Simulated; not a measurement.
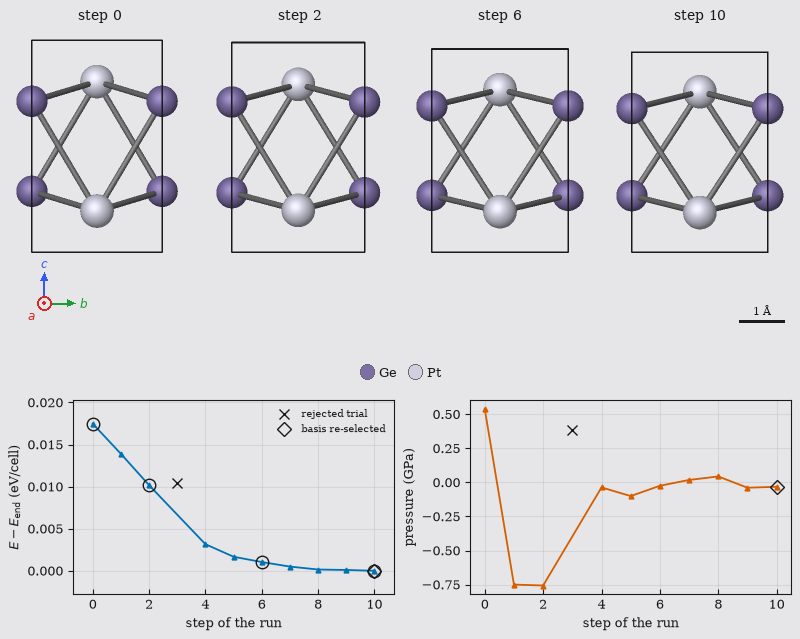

Frames of a relaxation of solid GePt (built on the AuCd (B19)_51 type), marked on the history of the run. The picture is a ball-and-stick view of the cell of the calculation, seen along the a axis.

Case: AuCd (B19) type (Pmma, No. 51).

Method: DFT PBE, scalar-relativistic, plane waves, PAW. Settings: plane-wave cutoff 420 eV; k-point mesh 10 × 16 × 10; occupations gaussian; smearing width 0.1 eV; no spin polarisation; cell and atoms relaxed; force threshold 0.01 eV/Å; at most 80 steps.

### What happens along the run?

The largest moves relative to the cell, 0.023 Å, are those of Ge atoms. Largest moves by element: Ge 0.023 Å, Pt 0.016 Å. Cell: a 4.674 → 4.770 Å (+2.0 %), b 2.925 → 3.052 Å (+4.4 %), c 4.761 → 4.497 Å (−5.5 %). Volume +0.6 %. Some distances before and after: Ge–Pt 2.867 → 2.790 Å, Ge–Pt 2.721 → 2.646 Å, Ge–Pt 2.792 → 2.857 Å. The space group stays Pmma (No. 51). After 8 accepted moves (10 points after the start) the energy has fallen by 17.5 meV per cell of the calculation. The largest force component goes from 0.045 to 0.00051 eV/Å. The pressure goes from 0.54 to −0.03 GPa. The line search rejected the trial step at point 3 of the run, counted from 0. The SCF was repeated once at an unchanged geometry on a basis and grid sized afresh for the cell, which shifted the energy by 0.1 meV per cell of the calculation at most. Cost: 6.5 min on 1 thread of Intel(R) Xeon(R) Platinum 8375C CPU @ 2.90GHz (Ice Lake), with other jobs on the host, peak memory 0.86 GiB. Energy changes below include the shifts from bases selected anew. From step 0 to 2: Pt atoms move most (0.02 Å), volume +0.8 %, energy −7.3 meV per cell of the calculation. From step 2 to 6: Ge atoms move most (0.02 Å), volume −0.3 %, energy −9.1 meV per cell of the calculation. From step 6 to 10: energy −1.0 meV per cell of the calculation.
